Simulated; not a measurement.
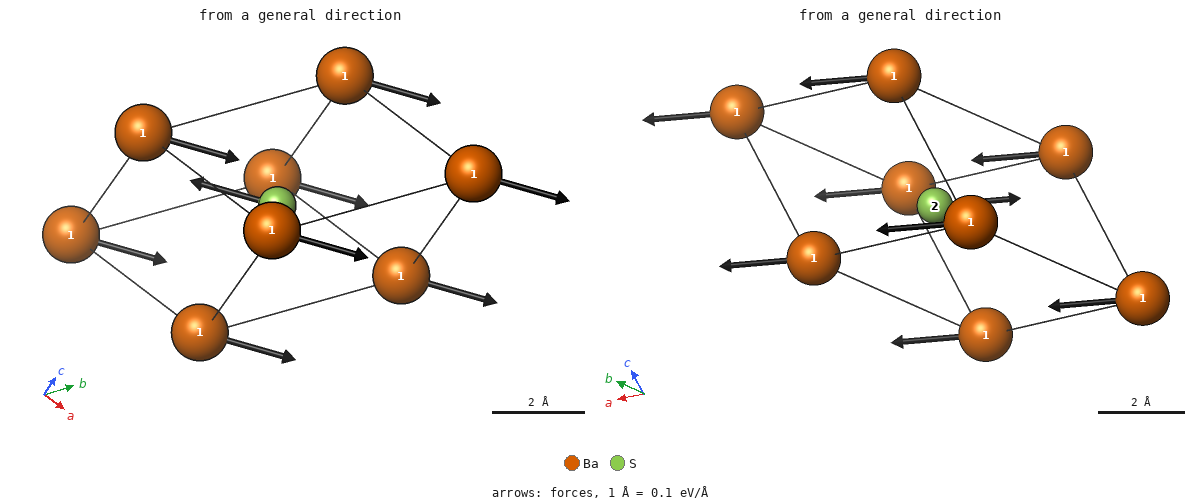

Shown here is a spheres-only view of the crystal, taken from two general directions. Thin lines show the cell (the run's own, in a reduced setting), with boundary atoms drawn in all their periodic places. The arrows are the computed forces on the atoms.

System: BaS. Level of theory: DFT, PAW plane waves, PBE, spin-orbit. Settings were a kinetic-energy cutoff of 420 eV, k-points about 0.34 Å⁻¹ apart, Fermi-Dirac smearing of 0.1 eV, no moments seeded, so the run stays non-magnetic, spinor wavefunctions.

Are the atoms in equilibrium?

No. The atoms still feel forces of up to about 0.16 eV/Å, above a usual threshold of 0.01 to 0.03 eV/Å.

Which atom is furthest from force balance?

Ba1 and S2, about 0.16 eV/Å.

The structure is a generated cell, made by putting these elements into a known structure type (the compound may or may not exist in this form), with the atoms shaken; no relaxation was done. The program was used for an electronic-structure calculation on it.

Cost: the run behind this (2 atoms in its input) took 26 s of wall time on 2 threads (processor not recorded). The program was a development build.
